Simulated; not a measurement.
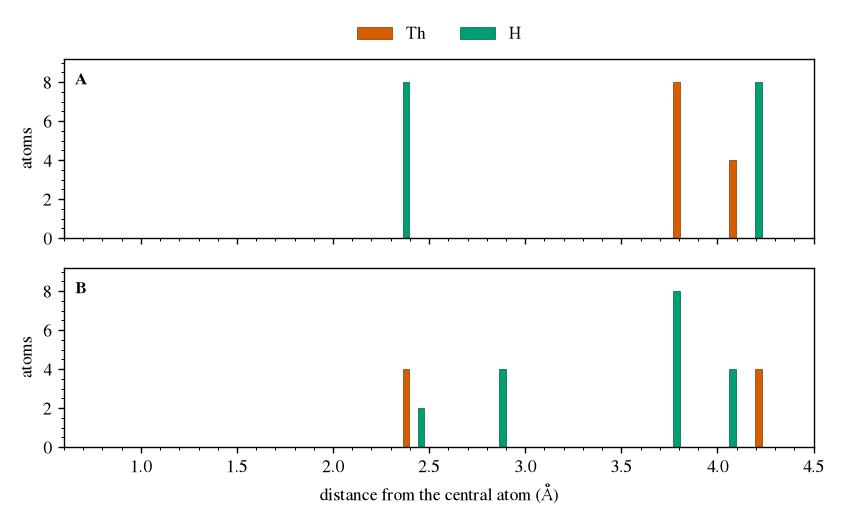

Neighbour shells computed from the structure of ThH2: each bar gives the number of atoms of one element at one distance (within 0.03 Å) from a central atom. Structure used: the geometry relaxed at fixed volume with DFT PBE, scalar-relativistic, plane waves, PAW.

```
a = 4.077 Å, b = 4.077 Å, c = 4.914 Å, α = 90.00°, β = 90.00°, γ = 90.00°
Th1  0.0000  0.0000  0.0000
H2  0.0000  0.5000  0.2500
H3  0.5000  0.0000  0.2500
Th4  0.5000  0.5000  0.5000
H5  0.5000  0.0000  0.7500
H6  0.0000  0.5000  0.7500
```

### Which atom of the list is the centre of each panel?

panel A: Th1 (or an equivalent site: Th4); panel B: H2 (or an equivalent site: H3, H5, H6).

### List the closest shells (up to six) of each central atom.

Panel A: 8 H at 2.38 Å, 8 Th at 3.79 Å, 4 Th at 4.08 Å, 8 H at 4.21 Å
Panel B: 4 Th at 2.38 Å, 2 H at 2.46 Å, 4 H at 2.88 Å, 8 H at 3.79 Å, 4 H at 4.08 Å, 4 Th at 4.21 Å

Timing: the PBE fixed-volume relaxation behind this (3 atoms in its input) took 2.8 s of wall time on 8 threads of Arm Neoverse V2. The host was shared, and the program was a development build.
